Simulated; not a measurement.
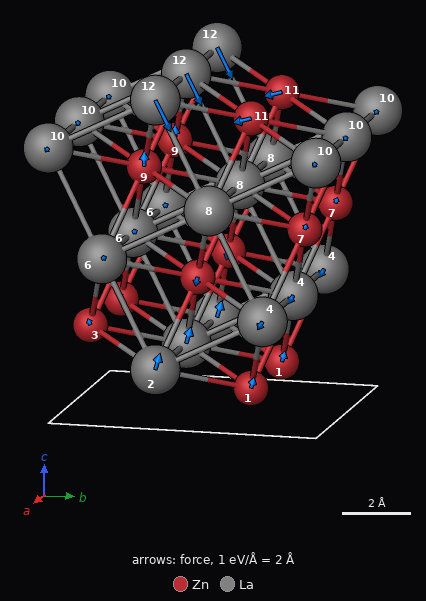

Starting geometry of a slab of composition LaZn (cut from the Pm-3m phase) with the computed forces as blue arrows. The picture is a ball-and-stick view of the 2 × 1 repeat of the cell, outlined in the plane, without the vacuum, seen slightly off an axis.

The slab is the (2 1 0) face of LaZn.

All numbers below come from DFT PBEsol, scalar-relativistic, plane waves, PAW. Set-up: plane-wave cutoff 420 eV; k-point mesh 9 × 5 × 1; occupations gaussian; smearing width 0.1 eV; no spin polarisation; dipole correction; atoms relaxed in a fixed cell; force threshold 0.02 eV/Å; at most 60 steps.

What follows when this structure is relaxed?

It isn't relaxed: the largest force vector, on a La atom, is 0.54 eV/Å. The final displacements follow the starting forces only in part (cosine between the two patterns 0.44). After 9 geometry steps the energy has fallen by 0.178 eV per cell of the calculation. The largest force component goes from 0.48 to 0.0051 eV/Å. A Zn atom moves most relative to the layer's centre: 0.48 Å along the normal (−c). By element the largest moves are Zn 0.48 Å, La 0.45 Å. The lattice vectors keep their values. Some distances before and after: La–La 3.689 → 3.340 Å, La–La 3.689 → 3.984 Å, La–La 3.689 → 3.449 Å, La–La 3.689 → 3.895 Å. Bond angles that change, for instance: La–Zn–La 180.0° → 161.8°, La–Zn–La 109.5° → 122.4°, La–Zn–La 180.0° → 167.3°. The run took 10 min on 4 threads of Arm Neoverse V1, on a shared host, peak memory 2 GiB.
